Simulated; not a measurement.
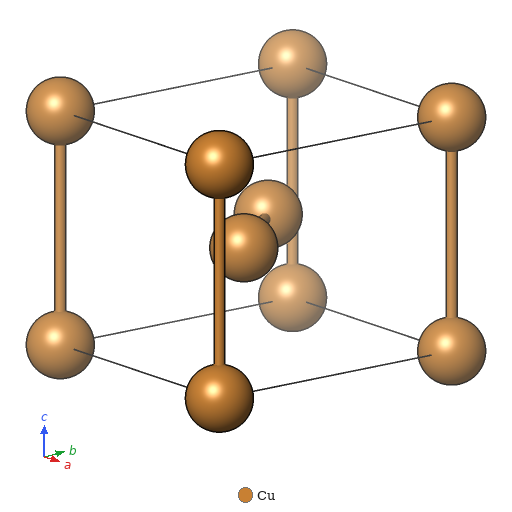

System: Cu, space group P6/mmm (No. 191). The picture shows the conventional cell.

Starting cell:
```cif
data_structure
_symmetry_space_group_name_H-M 'P 1'
_symmetry_Int_Tables_number 1
_cell_length_a 4.2110
_cell_length_b 4.2110
_cell_length_c 2.5283
_cell_angle_alpha 90.000
_cell_angle_beta 90.000
_cell_angle_gamma 120.000
_cell_volume 38.83
loop_
_atom_site_label
_atom_site_type_symbol
_atom_site_fract_x
_atom_site_fract_y
_atom_site_fract_z
_atom_site_occupancy
Cu1 Cu 0.00000 0.00000 0.00000 1
Cu2 Cu 0.33333 0.66667 0.50000 1
Cu3 Cu 0.66667 0.33333 0.50000 1
```

Method: plane-wave DFT, scalar-relativistic PAW made under PBE with cores redone for the functional, no dispersion; the given relaxed cell is scaled uniformly, energy at zero smearing counts from the unscaled cell, pressure at the given Fermi-Dirac smearing is positive in compression. Level: BLYP, no spin polarisation.

wave cutoff 420 eV; smearing width 0.1 eV; k mesh 10×10×14.

V(given) is 12.94 Å³/atom.

Predict the energy change per atom and pressure against V/V(given). The V/V(given) takes the values 0.88, 0.92, 0.96, 1.00, 1.04, 1.08, 1.12.

A third-order Birch–Murnaghan fit gives V0 = 12.94 Å³/atom, B0 = 109 GPa and B′ = 5.1. The energy change per atom is 82.53 meV at V/V(given) 0.88 and 50.60 meV at 1.12; the lowest computed point is at V/V(given) 1.00 (0.00 meV). The pressure falls from 19.42 GPa at V/V(given) 0.88 to −9.26 GPa at 1.12, and changes sign near 1.00.

```tsv
V/V(given)	energy change per atom (meV)	pressure (GPa)
0.88	82.53	19.42
0.92	33.49	11.31
0.96	7.67	4.97
1.00	0.00	0.01
1.04	6.55	-3.88
1.08	24.24	-6.91
1.12	50.60	-9.26
```

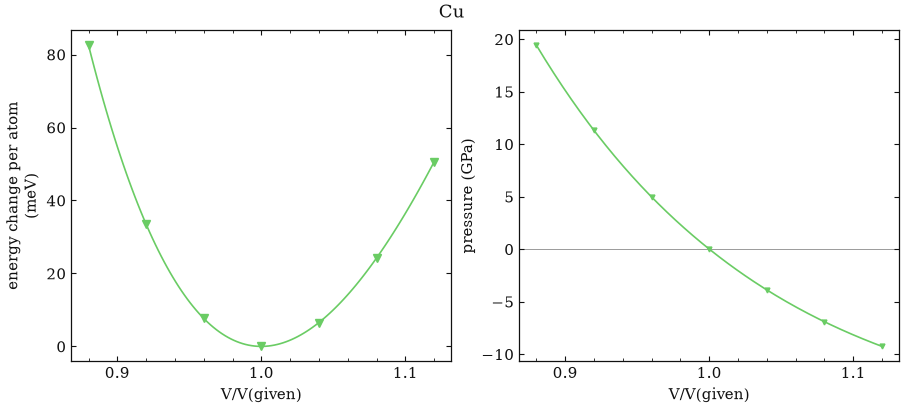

Timing: 7 timed runs behind this (BLYP equation of state; inputs of 3 atoms) took 3.5 to 5.7 s of wall time each (median 4.2 s), on 2 threads of Arm Neoverse V1. The hosts were shared, so the times are rough. The program was a development build.
